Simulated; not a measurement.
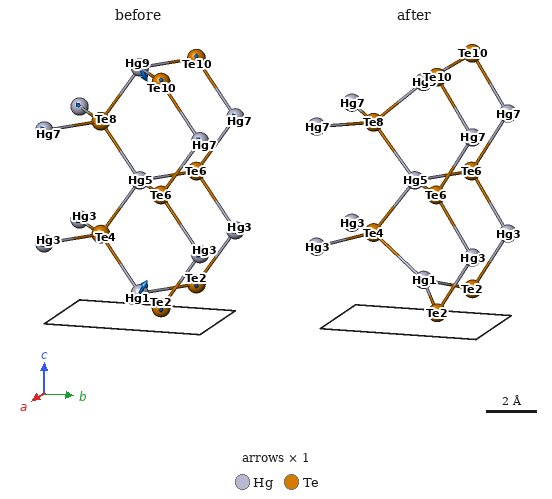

The structure of a slab of composition HgTe (cut from the F-43m phase) before (left) and after (right) a relaxation, at one scale. The blue arrows give the displacements, at their true length.

A ball-and-stick model of the cell of the calculation, outlined in the plane, without the vacuum, seen slightly off an axis.

The slab is the (1 1 0) face of HgTe.

Level of theory: DFT PBE, scalar-relativistic, plane waves, PAW. Settings: plane-wave cutoff 420 eV; k-point mesh 8 × 5 × 1; occupations gaussian; smearing width 0.1 eV; no spin polarisation; dipole correction; atoms relaxed in a fixed cell; force threshold 0.02 eV/Å; at most 60 steps.

> What changed between the two?

The largest moves relative to the structure's centre, 0.67 Å, are those of Hg1 and Hg9. Hg9 goes at 29° to the normal (−c side). Largest moves by element: Hg 0.67 Å, Te 0.20 Å. The lattice vectors keep their values. Among the contacts that change: Hg1–Te4 2.879 → 2.804 Å, Hg1–Te2 2.879 → 2.814 Å, Hg3–Te6 2.879 → 2.939 Å, Hg7–Te10 2.879 → 2.838 Å. Among the angles between lasting bonds that change: Hg7–Te10–Hg9 109.5° → 90.9°, Hg1–Te4–Hg5 109.5° → 93.0°, Te2–Hg1–Te4 109.5° → 122.8°. The energy falls by 0.904 eV per cell of the calculation in 5 geometry steps. The largest force component goes from 0.79 to 0.016 eV/Å. Cost: 3.7 min on 4 threads of Arm Neoverse V2, with other jobs on the host, peak memory 2.3 GiB.
